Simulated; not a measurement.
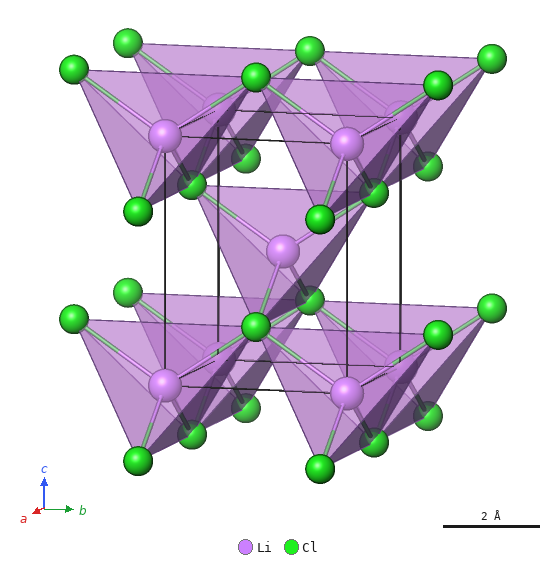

This polyhedral model is shown slightly off an axis. Atoms at the boundary of the conventional unit cell (the box) are drawn once for each face, edge or corner they touch. A few atoms beyond the faces are included.

LiCl, space group I-4m2 (No. 119), a = 3.962 Å, b = 3.962 Å, c = 5.264 Å, α = 90.00°, β = 90.00°, γ = 90.00°. Source of the structure: a structure type filled with these elements by a generator (whether the compound takes this form wasn't checked). The cell was then strained or its atoms displaced on purpose. It went into a calculation with the program.

This one geometry was computed with an electronic-structure code (DFT, plane waves, PAW) at three levels of theory: HSE06, r2SCAN and PBE. It was relaxed with r2SCAN and then strained.

### How does the band gap change with the level of theory?

PBE: a gap of 5.94 eV, direct; r2SCAN: a gap of 6.60 eV, direct; HSE06: a gap of 7.27 eV, direct.

### Collect the results in a table.

| level | cutoff (eV) | k-mesh of the run's cell | gap (eV) | pressure (GPa) |
| --- | --- | --- | --- | --- |
| HSE06 | 420 | 6×6×6 | 7.27 | -0.1 |
| r2SCAN | 500 | 8×8×8 | 6.60 | -0.3 |
| PBE | 420 | 8×8×8 | 5.94 | 0.4 |

Gaps are taken on the k-mesh, the band path or extra points of each run.

Wall time of the runs with 2 atoms in the input: PBE single point, 1 s; r2SCAN single point, 2.4 s; HSE06 single point, 24 s. They ran on 4 threads of Arm Neoverse V1. Launch command: `dft run input.yaml --threads 4 --pin off --max-ram 4608MiB --backend cpu --events-out ev --progress --plain --runs-dir out`. This isn't a like-for-like benchmark. The hosts were shared, so the times are rough. The program was a development build.
